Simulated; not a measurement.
The calculation's input:

```
crystal:
  lattice:
    - [0.0, 2.8722254931, 2.8722254931]
    - [2.8722254931, 0.0, 2.8722254931]
    - [2.8722254931, 2.8722254931, 0.0]
  atoms:
    - { symbol: Ti, position: [0.125, 0.125, 0.125] }
    - { symbol: Ti, position: [0.875, 0.875, 0.875] }
hamiltonian:
  xc: rpbe
  pseudopotentials:
    kind: paw
    paw:
      Ti: "pseudopotentials/Ti.paw"
basis:
  ecutwfc: 420
  fft_grid_basis: typed
kpoints:
  mp_grid: { grid: [11, 11, 11], shift: [0, 0, 0] }
magnetization:
  spin_polarized: false
scf:
  occupations: { method: fermi_dirac, width: 0.1 }
  lower_state_search: "off"
output:
  stress: true
  write_density: true
  write_potential: true
  elf: true
  volumetric_format: npy
```

Below, planes, directions and counts refer to the conventional cell (a = 5.74 Å, b = 5.74 Å, c = 5.74 Å, α = 90.00°, β = 90.00°, γ = 90.00°).

Space group Fd-3m; set up as Ti, diamond; a generated structure, not necessarily the stable one; changed on purpose from its base cell (volume × 0.96); computed without spin polarisation.

Computed with DFT, RPBE, plane waves (420 eV) with PAW, scalar-relativistic.

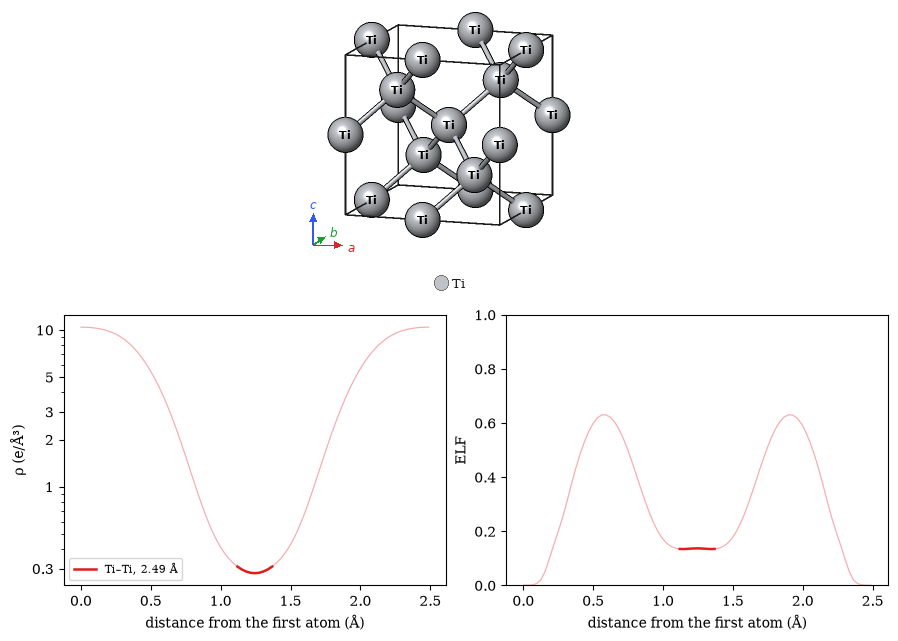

Ti. Valence electron density and ELF along straight lines between neighbouring atoms. Thin, pale parts lie inside the atomic spheres. The structure is drawn too.

Core electrons are frozen (PAW), and the valence fields are smoothed inside the atomic spheres.

Question: What can be read from the curves?

Answer: Ti–Ti (2.49 Å): ρ at the midpoint is about 0.28 e/Å³; the ELF is about 0.15 at the midpoint (no shared electron pair shows on this line).

Run time: the RPBE equation of state behind this (2 atoms in its input) took 1.6 s on 2 threads of Arm Neoverse V2. The host was shared, and the program was a development build.
